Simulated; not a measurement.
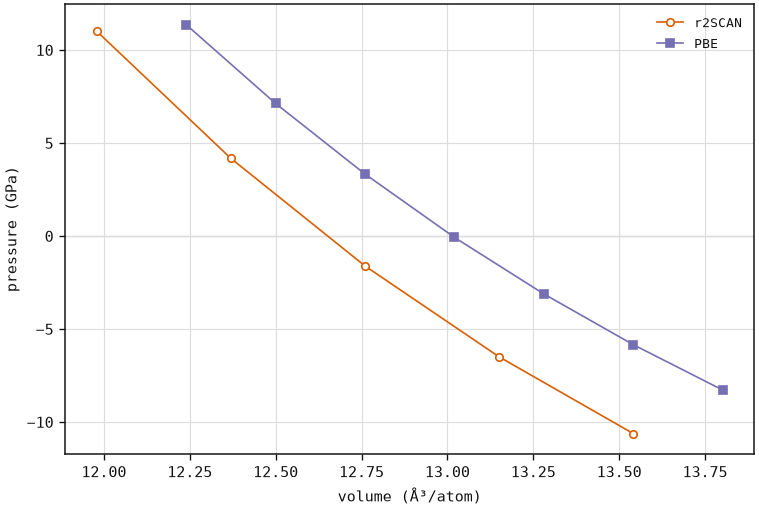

The picture above shows the pressure against volume, with one curve for each functional, for TeO₂ (space group Fm-3m).

Method: equation of state of a cubic crystal from periodic Kohn-Sham density functional theory without spin, third-order Birch-Murnaghan fit to the free energies; pressure corrected for the finite basis (development build).

| setting | value |
| --- | --- |
| structure type | fluorite |
| atoms in cell | 3 |
| space group number | 225 |
| lattice centring | face-centred primitive |
| occupation method | Fermi–Dirac |
| datasets | soft-1 PAW |
| density tolerance | 1e−07 eV |
| bands | 18 |
| density cutoff ratio | 4 |
| search for lower states | default |

Settings that differ: r2SCAN: wave cutoff 500 eV, k mesh 11×11×11, occupation width 0.1 eV; PBE: wave cutoff 420 eV, k mesh 18×18×18, occupation width 0.0612 eV.

Question: Order the curves by fitted equilibrium volume, smallest first.

Answer: r2SCAN 12.64, PBE 13.02 Å³/atom.

Question: Order the curves by fitted bulk modulus, smallest first.

Answer: PBE 161, r2SCAN 181 GPa.

Question: For r2SCAN: read off the course of the pressure.

Answer: It falls from 11.0 GPa at volume 11.98 Å³/atom to −10.6 GPa at 13.54 Å³/atom, and changes sign near 12.65 Å³/atom.

Question: For PBE: read off the course of the pressure.

Answer: It falls from 11.4 GPa at volume 12.24 Å³/atom to −8.3 GPa at 13.80 Å³/atom, and changes sign near 13.02 Å³/atom.

Note: cubic model structure, not the ambient form.
